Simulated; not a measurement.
## Electronic structure of Fe₃Co₂ in real space

Input

```
crystal:
  lattice:
    - [2.5086239373, 0.0, 0.0]
    - [-1.2543119687, 2.1725320583, 0.0]
    - [0.0, 0.0, 21.2624474825]
  atoms:
    - { symbol: Fe, position: [0.3333333333, 0.6666666667, 0.75], spin: 2.88 }
    - { symbol: Fe, position: [0.3333333333, 0.6666666667, 0.1472361282], spin: 2.88 }
    - { symbol: Fe, position: [0.3333333333, 0.6666666667, 0.3527638718], spin: 2.88 }
    - { symbol: Fe, position: [0.6666666667, 0.3333333333, 0.8527638718], spin: 2.88 }
    - { symbol: Fe, position: [0.6666666667, 0.3333333333, 0.25], spin: 2.88 }
    - { symbol: Fe, position: [0.6666666667, 0.3333333333, 0.6472361282], spin: 2.88 }
    - { symbol: Co, position: [0.3333333333, 0.6666666667, 0.953050288], spin: 1.92 }
    - { symbol: Co, position: [0.3333333333, 0.6666666667, 0.546949712], spin: 1.92 }
    - { symbol: Co, position: [0.6666666667, 0.3333333333, 0.046949712], spin: 1.92 }
    - { symbol: Co, position: [0.6666666667, 0.3333333333, 0.453050288], spin: 1.92 }
basis:
  ecutwfc: 420
kpoints:
  mp_grid: { grid: [18, 18, 2] }
hamiltonian:
  xc: pbe
scf:
  occupations: { method: gaussian, width: 0.1 }
output:
  forces: true
  stress: true
  eigenvalues: true
  populations: true
  write_density: true
  write_potential: true
  elf: true
  volumetric_format: npy
magnetization:
  spin_polarized: true
relax:
  adjacent_minimum: "off"
  f_tol: 0.01
  max_steps: 80
  cell: { stress_tol: 0.05 }
```

Run with:

```sh
dft run input.yaml --threads 1 --pin off --max-ram 2560MiB --backend cpu --events-out ev --progress --plain --runs-dir out
```

Below, planes, directions and counts refer to the conventional cell (a = 2.50 Å, b = 2.50 Å, c = 21.24 Å, α = 90.00°, β = 90.00°, γ = 120.00°).

The fields are those of the run's last geometry, not of the input's.

Space group P6₃/mmc; a structure generated by program, which may or may not match a known phase; spin-polarised.

These are results of DFT PBE, scalar-relativistic, plane waves, PAW, not measurements.

Core electrons are frozen (PAW), and the valence fields are smoothed inside the atomic spheres.

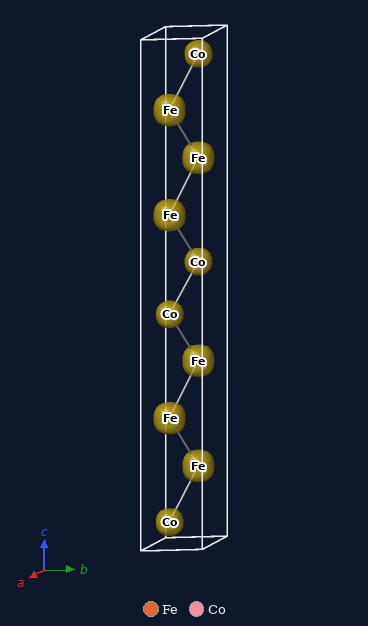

Figure 1. Isosurface of the spin density (up minus down) at +0.5 e/Å³ (yellow), seen slightly off an axis. Sticks mark near contacts.

Where is the spin, and how is it ordered?

Answer. The largest spin moments sit on Fe: +2.5 μB (×6); Co: +1.7 μB (×4) in one cell of 10 atoms: parallel main moments (a ferromagnetic arrangement) in this solution. The cell of the calculation (10 atoms) carries 21.6 μB of net spin moment.

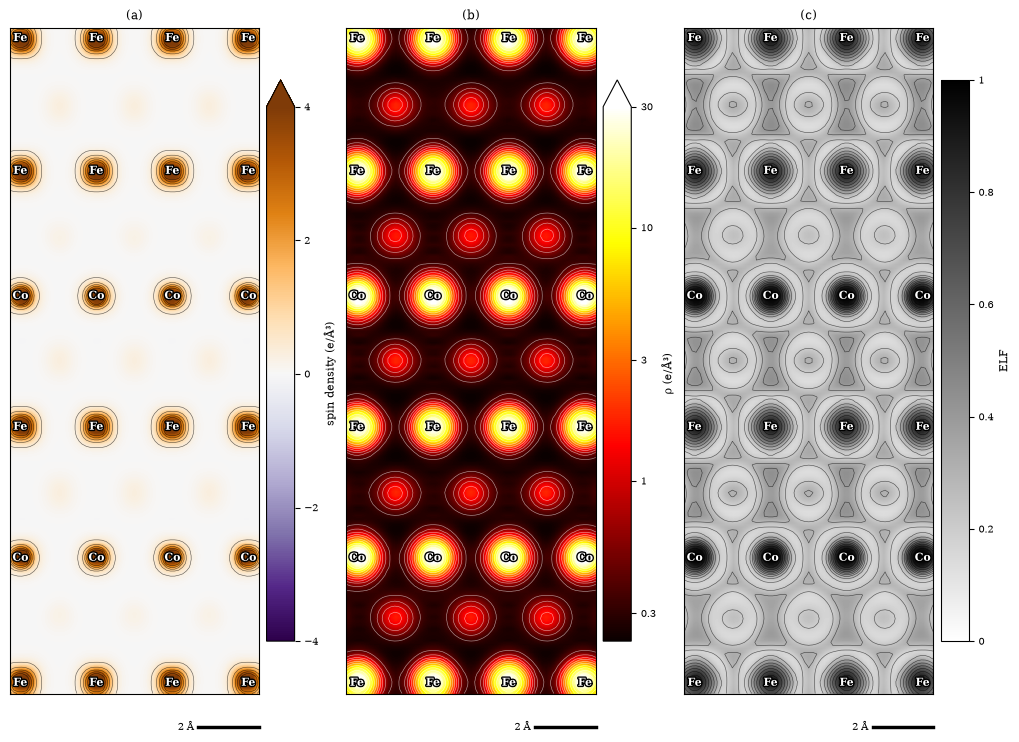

Figure 2. (a) spin density (up minus down); (b) valence charge density (pseudo); (c) electron localisation function on the (100) plane of the conventional cell.

What does the map show?

Answer.
- The section cuts through Fe and Co sites.
- Atoms just off the plane (Fe, 0.7 Å away and Co, 0.7 Å away) can leave unmarked features too.
- Fe–Fe (2.50 Å): ρ is about 0.33 e/Å³ halfway; the ELF is about 0.25 at the midpoint (no shared electron pair shows on this line).
- Co–Co (2.50 Å): ρ is about 0.35 e/Å³ halfway; the ELF is about 0.25 at the midpoint; no shared electron pair shows on this line.
- Between the atoms the lowest density in this plane is 0.23 e/Å³.
- The features right at Fe and Co lie inside the PAW spheres, where the map follows smoothed inner orbitals and isn't to be read closely.

Metal or insulator at this level of theory?

Answer. It is metallic or semimetallic at this level of theory: no gap opens.

Time and hardware: the PBE cell relaxation behind this (10 atoms in its input) took 9.3 min of wall time on one thread of Intel Xeon 6975P-C (Granite Rapids), with a peak memory of 2.1 GiB. The host was shared, so the time is rough. The program was a development build.
